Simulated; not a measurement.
## Run report: C, geometry relaxation (part 1 of 2)

C (P6₃/mmc, 2 atoms in the cell), computed with DFT r2SCAN, scalar-relativistic, plane waves, PAW, no spin polarisation.

The structure was built on a prototype by a generator; it need not be a known phase. It belongs to a series of runs on one base structure; here: hcp type (P6_3/mmc, No. 194). Figures and captions count atoms from 1; the log counts them from 0 in places.

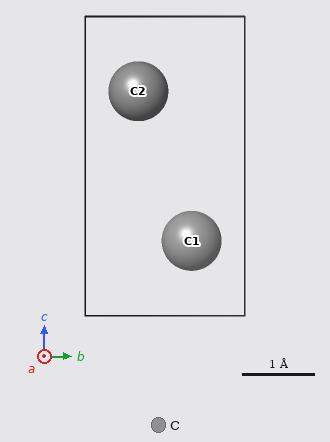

Figure 1. The input geometry (ball-and-stick view of the cell of the calculation, along the a axis; atoms are numbered from 1 in the order of the input).

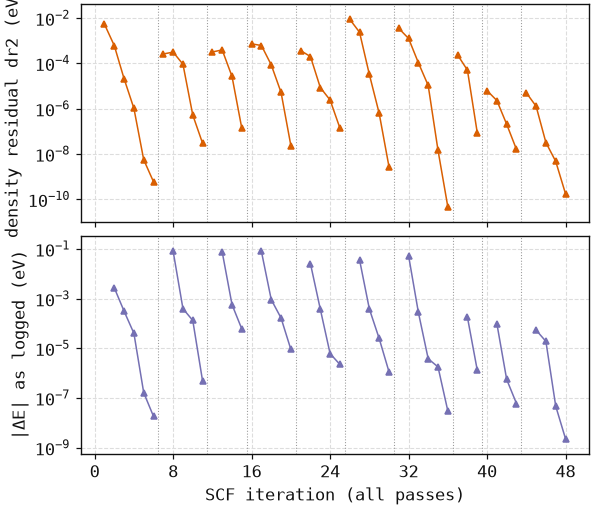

Figure 2. Convergence of the self-consistent field: density residual dr2 and size of the energy change against the SCF iteration. The dotted lines part the SCF passes of the relaxation: geometry steps, rejected trials and re-solves on a re-selected basis. The 10 passes take 3 to 6 iterations each, 48 in all.

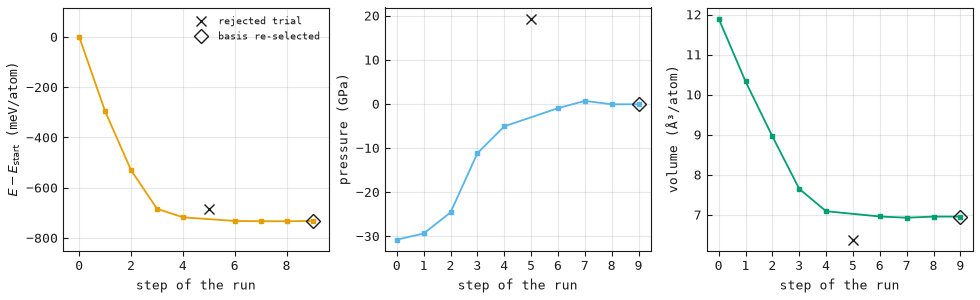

Figure 3. Progress of the relaxation, step by step (the first geometry is step 0 here and step 1 in the log).

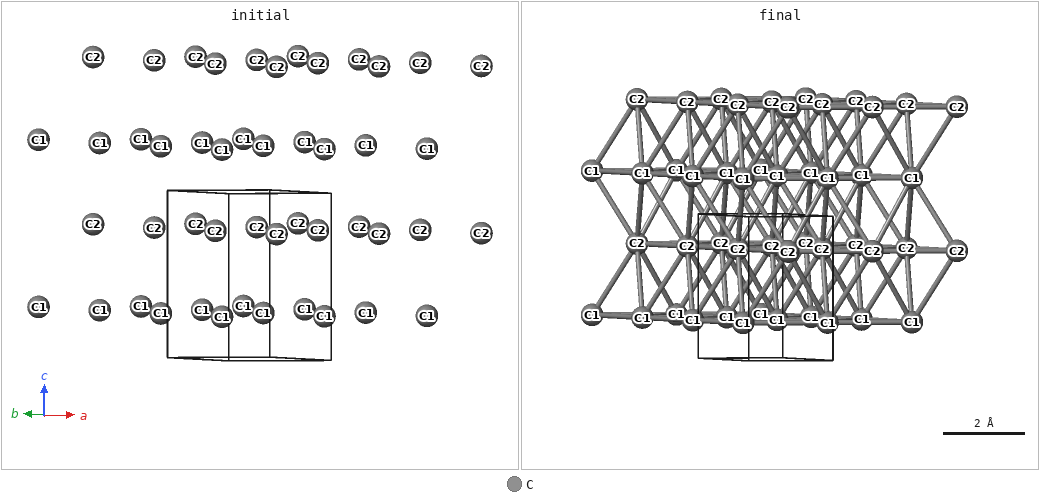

Figure 4. Before (left) and after (right) the relaxation, at one scale (ball-and-stick view of the cell of the calculation, repeated 3 × 4 × 2, seen at an oblique angle). The atoms keep their places relative to the cell (all moves are under 0.005 Å). The drawn cell changes as follows: a = b 2.568 → 2.114 Å (−17.7 %), c 4.168 → 3.594 Å (−13.8 %); the volume changes by −41.5 %. Distances before and after: C1–C1 2.568 → 2.114 Å, C1–C2 2.557 → 2.172 Å. The space group stays P6_3/mmc (No. 194). The energy falls by 733 meV per atom in 8 geometry steps. All forces vanish by symmetry, so only the cell relaxes. Pressure: −30.77 GPa at the start and −0.07 GPa at the end. The line search rejected the trial step at point 5 (counted from 0) and went back. A last SCF at the same geometry on a re-selected plane-wave basis shifts the energy by +1.1 meV per atom. (Atoms are counted from 1 in the order of the input.)

The input and output of the run follow.

The input:
```yaml
crystal:
  lattice:
    - [2.5678482048, 0.0, 0.0]
    - [-1.2839241024, 2.2238217784, 0.0]
    - [0.0, 0.0, 4.1677536284]
  atoms:
    - { symbol: C, position: [0.3333333333, 0.6666666667, 0.25] }
    - { symbol: C, position: [0.6666666667, 0.3333333333, 0.75] }
basis:
  ecutwfc: 500
kpoints:
  mp_grid: { grid: [9, 9, 4] }
hamiltonian:
  xc: r2scan
scf:
  occupations: { method: gaussian, width: 0.1 }
  lower_state_search: "off"
output:
  forces: true
  stress: true
  eigenvalues: true
relax:
  adjacent_minimum: "off"
  f_tol: 0.04
  max_steps: 70
  cell: { stress_tol: 0.4 }
```

What the program printed:
```
Engine: dft, x86_64-unknown-linux-gnu
Pseudopotentials: kind: paw
Pseudopotential: C, paw, valence charge 4, recommended cutoff 500 eV (meta_gga), C.paw
Functional definition: r2SCAN
  parameter k0 = 0.174
  parameter k1 = 0.065
  parameter a1 = 4.9479
  exchange = r2scan_x(k0 = k0, k1 = k1, a1 = a1)
  correlation = r2scan_c
Crystal: 2 atoms, lattice volume = 23.800 Å³
Basis set: ecut = 500 eV, 603 PW (Γ), exchange–correlation on 80×80×128 points (64 copies of the dense FFT grid, shifted against one another)
Bands: 8, of which v1, the nominal top of the filled ones, is band 4 counted from 1 (3 counted from 0)
Symmetry: 24 space group operations
Space group: P63/mmc (ITA 194), of the structure as read, at distance tolerance 2.9e-5 Å
k-points: 36 of 324
Non-local potential: C, projectors of the file, l = 0: 2, l = 1: 2, l = 2: 1
PAW form: soft (Blöchl's): semilocal exchange-correlation on the pseudo side does not see the compensation charge
PAW frozen core: C, regenerated for the run's functional (the file was generated under x = pbe(κ = 0.804, μ = 0.2195149727645171), c = pbe(β = 0.06672455060314922))
PAW one-centre angular grid: C, 302 points (default); XC on 239 of its mesh's 2573 points in the sphere
Initial density: superposition of atomic densities (neutral atoms: chi_scale 0, normalization atom), corrected by the library's trained network
Initial wavefunctions: pseudopotential atomic-orbital guess
Functional: x = r2scan, c = r2scan; τ floored in thin density (d = 2e-4 eV/Å³)
SCF iter   1: F=-492.431725 eV  HF=-492.429444 eV  |F-HF|=2.28e-3  |Δ(HF+E_count)|=         —  Δρ=6.84e-3  dr2=5.29e-3  dr2_τ=1.93e-2  ethr=1.77e-3  ⟨swp⟩=4.0  Hψ=1700  notcnv=0
preconditioner: auto → none  [insulator: Δε(μ)=0.125 eV  Ē_g=8.548 eV  σ=0.100 eV  W_gap=0.61  n_scr=2 (ndim 8)  ℏωp=21.5 eV  f_vac=0.000  D(μ)=0.85/eV (n_scr^D=2)  ε∞_Penn≈7.3]
SCF iter   2: F=-492.432406 eV  HF=-492.432166 eV  |F-HF|=2.40e-4  |Δ(HF+E_count)|=   2.72e-3  Δρ=2.62e-3  dr2=6.03e-4  dr2_τ=3.29e-5  ethr=6.61e-5  ⟨swp⟩=2.1  Hψ=722  notcnv=0  defer=2
SCF iter   3: F=-492.432511 eV  HF=-492.432476 eV  |F-HF|=3.52e-5  |Δ(HF+E_count)|=   3.10e-4  Δρ=5.22e-4  dr2=2.07e-5  dr2_τ=2.07e-6  ethr=7.54e-6  ⟨swp⟩=2.6  Hψ=399  notcnv=0  defer=2
SCF iter   4: F=-492.432516 eV  HF=-492.432516 eV  |F-HF|=2.82e-7  |Δ(HF+E_count)|=   3.99e-5  Δρ=7.09e-5  dr2=1.02e-6  dr2_τ=7.83e-8  ethr=2.58e-7  ⟨swp⟩=2.0  Hψ=416  notcnv=0  defer=2
iter 5 did not close the SCF: its close was put off for the readings that it lacked (scf_convergence_deferred on its scf_iter line)
SCF iter   5: F=-492.432516 eV  HF=-492.432516 eV  |F-HF|=1.52e-8  |Δ(HF+E_count)|=   1.62e-7  Δρ=6.55e-6  dr2=5.51e-9  dr2_τ=8.12e-10  ethr=1.27e-8  ⟨swp⟩=2.6  Hψ=417  notcnv=0  defer=2
SCF iter   6: F=-492.432516 eV  HF=-492.432516 eV  |F-HF|=9.16e-10  |Δ(HF+E_count)|=   1.80e-8  Δρ=2.10e-6  dr2=5.84e-10  dr2_τ=6.28e-11  ethr=6.89e-11  ⟨swp⟩=1.9  Hψ=979  notcnv=0
SCF 1 converged in 6 iterations: F = -492.432516 eV  dr2 = 5.84e-10
  greatest PAW one-centre occupation: 0.784 electrons in one spin orbital (limit 2), on the C atom at site 1 (counted from 0), in its partial waves of l = 0
relax step   1: F+E_penalty+E_count = -492.43251578 eV  Δ(F+E_penalty+E_count) = +0.000e0 eV  max|allowed force component| = 5.921e-16 eV/Å  Δτ_max = 0.0000 Å  P = -30.773 GPa  Ω = 23.800 Å³  (6 SCF iters, dr2 threshold 1.00e-7 eV, accepted)
Crystal: 2 atoms, lattice volume = 20.659 Å³
Basis set: ecut = 500 eV, 537 PW (Γ), exchange–correlation on 80×80×128 points (64 copies of the dense FFT grid, shifted against one another)
Initial density: handed on by an earlier stage of this run
Initial wavefunctions: those handed on with the density
iter 1 solved again at ethr=3.15e-6 eV; its pass at ethr=3.10e-3 eV (dr2=2.52e-4 eV) is discarded
SCF iter   1: F=-493.017504 eV  HF=-492.943837 eV  |F-HF|=7.37e-2  |Δ(HF+E_count)|=         —  Δρ=1.63e-3  dr2=2.58e-4  dr2_τ=1.95e-2  ethr=3.15e-6  ⟨swp⟩=1.2  Hψ=2282  notcnv=0
preconditioner: auto → none  [metal: Δε(μ)=0.082 eV  Ē_g=9.373 eV  σ=0.100 eV  W_gap=0.39  n_scr=2 (ndim 8)  ℏωp=23.1 eV  f_vac=0.000  D(μ)=1.16/eV (n_scr^D=10)]
SCF iter   2: F=-493.024648 eV  HF=-493.024191 eV  |F-HF|=4.56e-4  |Δ(HF+E_count)|=   8.04e-2  Δρ=1.40e-3  dr2=3.11e-4  dr2_τ=2.04e-5  ethr=3.15e-6  ⟨swp⟩=3.4  Hψ=719  notcnv=0
SCF iter   3: F=-493.024696 eV  HF=-493.024583 eV  |F-HF|=1.14e-4  |Δ(HF+E_count)|=   3.91e-4  Δρ=7.80e-4  dr2=9.07e-5  dr2_τ=2.15e-6  ethr=3.15e-6  ⟨swp⟩=2.2  Hψ=435  notcnv=0
SCF iter   4: F=-493.024715 eV  HF=-493.024714 eV  |F-HF|=4.32e-7  |Δ(HF+E_count)|=   1.32e-4  Δρ=6.71e-5  dr2=5.20e-7  dr2_τ=4.29e-8  ethr=1.13e-6  ⟨swp⟩=2.0  Hψ=429  notcnv=0
SCF iter   5: F=-493.024715 eV  HF=-493.024715 eV  |F-HF|=5.57e-8  |Δ(HF+E_count)|=   4.83e-7  Δρ=1.42e-5  dr2=2.95e-8  dr2_τ=1.97e-9  ethr=2.50e-9  ⟨swp⟩=5.0  Hψ=1436  notcnv=0
SCF 2 converged in 5 iterations: F = -493.024715 eV  dr2 = 2.95e-8
  greatest PAW one-centre occupation: 0.780 electrons in one spin orbital (limit 2), on the C atom at site 1 (counted from 0), in its partial waves of l = 0
relax step   2: F+E_penalty+E_count = -493.02471472 eV  Δ(F+E_penalty+E_count) = -5.922e-1 eV  max|allowed force component| = 6.661e-16 eV/Å  Δτ_max = 0.0000 Å  P = -29.373 GPa  Ω = 20.659 Å³  energy of the carried Pulay correction = +2.197e-4 eV  (5 SCF iters, dr2 threshold 2.00e-7 eV, accepted)
Crystal: 2 atoms, lattice volume = 17.918 Å³
Basis set: ecut = 500 eV, 463 PW (Γ), exchange–correlation on 80×80×128 points (64 copies of the dense FFT grid, shifted against one another)
iter 1 solved again at ethr=3.84e-6 eV; its pass at ethr=3.10e-3 eV (dr2=3.07e-4 eV) is discarded
SCF iter   1: F=-493.486646 eV  HF=-493.416540 eV  |F-HF|=7.01e-2  |Δ(HF+E_count)|=         —  Δρ=2.04e-3  dr2=3.16e-4  dr2_τ=2.53e-2  ethr=3.84e-6  ⟨swp⟩=1.1  Hψ=2302  notcnv=0
preconditioner: auto → none  [insulator: Δε(μ)=0.362 eV  Ē_g=10.306 eV  σ=0.100 eV  W_gap=0.65  n_scr=2 (ndim 8)  ℏωp=24.8 eV  f_vac=0.000  D(μ)=1.06/eV (n_scr^D=8)  ε∞_Penn≈6.8]
SCF iter   2: F=-493.492852 eV  HF=-493.492295 eV  |F-HF|=5.57e-4  |Δ(HF+E_count)|=   7.58e-2  Δρ=1.78e-3  dr2=3.89e-4  dr2_τ=1.76e-5  ethr=3.84e-6  ⟨swp⟩=3.2  Hψ=671  notcnv=0
SCF iter   3: F=-493.492922 eV  HF=-493.492869 eV  |F-HF|=5.31e-5  |Δ(HF+E_count)|=   5.74e-4  Δρ=5.17e-4  dr2=2.63e-5  dr2_τ=1.18e-6  ethr=3.84e-6  ⟨swp⟩=2.0  Hψ=429  notcnv=0
SCF iter   4: F=-493.492929 eV  HF=-493.492928 eV  |F-HF|=4.20e-7  |Δ(HF+E_count)|=   5.97e-5  Δρ=4.31e-5  dr2=1.34e-7  dr2_τ=9.49e-9  ethr=2.50e-9  ⟨swp⟩=3.9  Hψ=1689  notcnv=0
SCF 3 converged in 4 iterations: F = -493.492929 eV  dr2 = 1.34e-7
  greatest PAW one-centre occupation: 0.774 electrons in one spin orbital (limit 2), on the C atom at site 1 (counted from 0), in its partial waves of l = 0
relax step   3: F+E_penalty+E_count = -493.49292863 eV  Δ(F+E_penalty+E_count) = -4.682e-1 eV  max|allowed force component| = 7.957e-16 eV/Å  Δτ_max = 0.0000 Å  P = -24.590 GPa  Ω = 17.918 Å³  energy of the carried Pulay correction = +4.387e-4 eV  (4 SCF iters, dr2 threshold 2.00e-7 eV, accepted)
Crystal: 2 atoms, lattice volume = 15.298 Å³
Basis set: ecut = 500 eV, 391 PW (Γ), exchange–correlation on 80×80×128 points (64 copies of the dense FFT grid, shifted against one another)
iter 1 solved again at ethr=8.75e-6 eV; its pass at ethr=3.10e-3 eV (dr2=7.00e-4 eV) is discarded
SCF iter   1: F=-493.793597 eV  HF=-493.719911 eV  |F-HF|=7.37e-2  |Δ(HF+E_count)|=         —  Δρ=3.03e-3  dr2=7.22e-4  dr2_τ=4.16e-2  ethr=8.75e-6  ⟨swp⟩=1.0  Hψ=2358  notcnv=0
preconditioner: auto → none  [metal: Δε(μ)=0.074 eV  Ē_g=11.518 eV  σ=0.100 eV  W_gap=0.38  n_scr=2 (ndim 8)  ℏωp=26.9 eV  f_vac=0.000  D(μ)=1.70/eV (n_scr^D=22)]
SCF iter   2: F=-493.799730 eV  HF=-493.798777 eV  |F-HF|=9.53e-4  |Δ(HF+E_count)|=   7.89e-2  Δρ=2.53e-3  dr2=6.08e-4  dr2_τ=1.95e-5  ethr=8.75e-6  ⟨swp⟩=2.3  Hψ=601  notcnv=0
SCF iter   3: F=-493.799838 eV  HF=-493.799686 eV  |F-HF|=1.52e-4  |Δ(HF+E_count)|=   9.09e-4  Δρ=8.87e-4  dr2=8.52e-5  dr2_τ=1.36e-5  ethr=7.60e-6  ⟨swp⟩=2.0  Hψ=432  notcnv=0
SCF iter   4: F=-493.799858 eV  HF=-493.799850 eV  |F-HF|=7.76e-6  |Δ(HF+E_count)|=   1.65e-4  Δρ=2.31e-4  dr2=5.18e-6  dr2_τ=2.83e-7  ethr=1.07e-6  ⟨swp⟩=2.0  Hψ=429  notcnv=0
SCF iter   5: F=-493.799859 eV  HF=-493.799859 eV  |F-HF|=4.78e-8  |Δ(HF+E_count)|=   8.98e-6  Δρ=1.91e-5  dr2=2.33e-8  dr2_τ=1.80e-9  ethr=2.50e-9  ⟨swp⟩=2.7  Hψ=1101  notcnv=0
SCF 4 converged in 5 iterations: F = -493.799859 eV  dr2 = 2.33e-8
  greatest PAW one-centre occupation: 0.766 electrons in one spin orbital (limit 2), on the C atom at site 1 (counted from 0), in its partial waves of l = 0
relax step   4: F+E_penalty+E_count = -493.79985938 eV  Δ(F+E_penalty+E_count) = -3.069e-1 eV  max|allowed force component| = 1.499e-15 eV/Å  Δτ_max = 0.0000 Å  P = -11.171 GPa  Ω = 15.298 Å³  energy of the carried Pulay correction = +6.764e-4 eV  (5 SCF iters, dr2 threshold 2.00e-7 eV, accepted)
Crystal: 2 atoms, lattice volume = 14.181 Å³
Basis set: ecut = 500 eV, 373 PW (Γ), exchange–correlation on 80×80×128 points (64 copies of the dense FFT grid, shifted against one another)
iter 1 solved again at ethr=4.53e-6 eV; its pass at ethr=3.10e-3 eV (dr2=3.62e-4 eV) is discarded
```

Run time: the r2SCAN cell relaxation behind this (2 atoms in its input) needed 6 s (wall time) on one thread (processor not recorded). The program was a development build.
